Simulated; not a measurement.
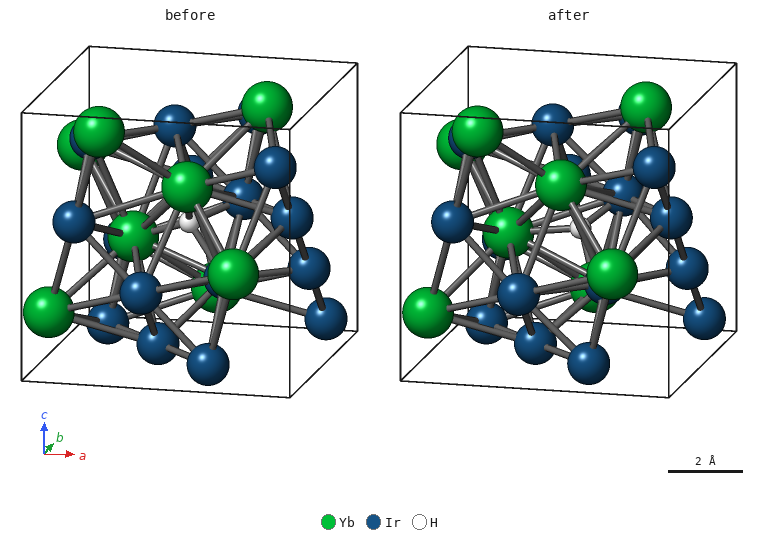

The structure of a defect cell of composition Yb8HIr16 before (left) and after (right) a relaxation, at one scale.

A ball-and-stick model of the cell of the calculation (origin shifted), seen slightly off an axis.

Atoms near the defect were shaken at random by about 0.05 Å in each direction, so part of the fall in energy undoes that.

Computed with DFT PBE, scalar-relativistic, plane waves, PAW. Settings: plane-wave cutoff 420 eV; k-point mesh 3 × 3 × 3; occupations gaussian; smearing width 0.05 eV; no spin polarisation; atoms relaxed in a fixed cell; force threshold 0.03 eV/Å; at most 40 steps.

> What changed between the two?

The atom that moves furthest is the H atom (0.42 Å roughly along [1 1 −1]). Largest moves by element: H 0.42 Å, Ir 0.17 Å, Yb 0.16 Å. The cell stays as it was. Some distances before and after: H–Yb 1.848 → 2.248 Å, Ir–Ir 2.576 → 2.822 Å, Ir–Yb 3.055 → 3.297 Å, H–Ir 1.952 → 1.730 Å. Bond angles that change, for instance: Yb–H–Yb 125.4° → 99.5°, Ir–H–Ir 86.1° → 109.3°, Yb–H–Ir 107.9° → 115.0°. The energy falls by 0.858 eV per cell of the calculation in 5 accepted moves (6 points after the start). Largest force component: 1.5 eV/Å at the start, 0.022 eV/Å at the end. 1 step only repeated the SCF at the same geometry.

Limits of the set-up: the periodic images lie only 7.6 Å apart, so the values are limited by the cell's size; 4f states are treated without a Hubbard U.

The PBE relaxation behind this (25 atoms in its input) took 9.5 min (wall time) on 8 threads of Arm Neoverse V1, with a peak memory of 5.1 GiB. Launch command: `dft run input.yaml --threads 8 --pin off --max-ram 14336MiB --backend cpu --events-out ev --progress --plain --runs-dir out`. The host was shared with other jobs. The program was a development build.
